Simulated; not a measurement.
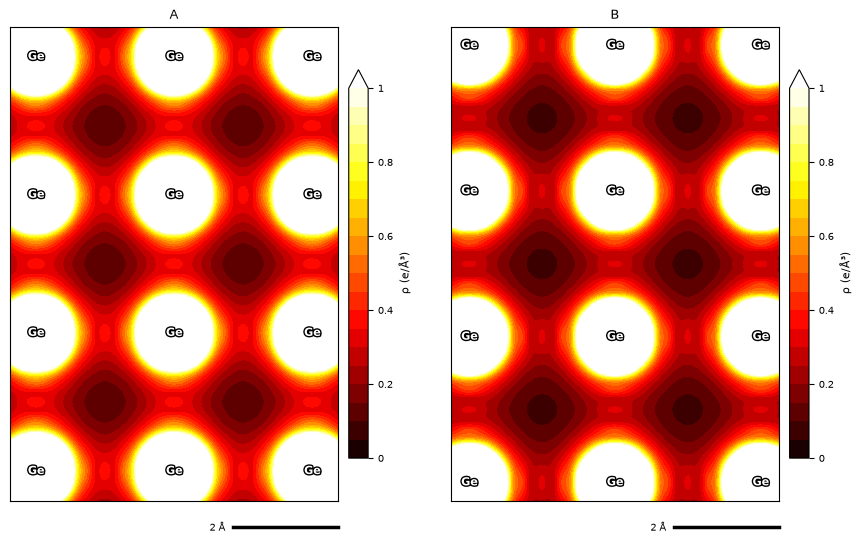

Ge. The valence pseudo-density of two cells that differ in size, on the (100) plane of each (indices in the axes of the calculation cell), at one length scale and on one colour scale: B has 21.6 Å³ an atom and A 18.4.

These are results of DFT, PBE, plane waves (420 eV) with PAW, scalar-relativistic, not measurements.

Core electrons are frozen (PAW), and the valence fields are smoothed inside the atomic spheres.

The larger cell:

```yaml
crystal:
  lattice:
    - [2.78428, 0.00000, 0.00000]
    - [0.00000, 2.78428, 0.00000]
    - [0.00000, 0.00000, 2.78428]
  atoms:
    - { symbol: Ge, position: [0.00000, 0.00000, 0.00000] }
```

The smaller cell: a = 2.639 Å, b = 2.639 Å, c = 2.639 Å, α = 90.00°, β = 90.00°, γ = 90.00°.

Q: What does the compression do to the bonding and the properties?

A: From the larger cell to the smaller, Ge–Ge goes from 2.78 to 2.64 Å, and the density at its midpoint from 0.32 to 0.37 e/Å³; the pressure goes from −4.4 to 7 GPa.

Run times: of two timed runs behind this (PBE equation of state), the shorter took 2.7 s of wall time and the longer 3.2 s, on one thread of Intel Xeon Platinum 8259CL (Skylake/Cascade Lake). The hosts were shared with other jobs. The program was a development build.
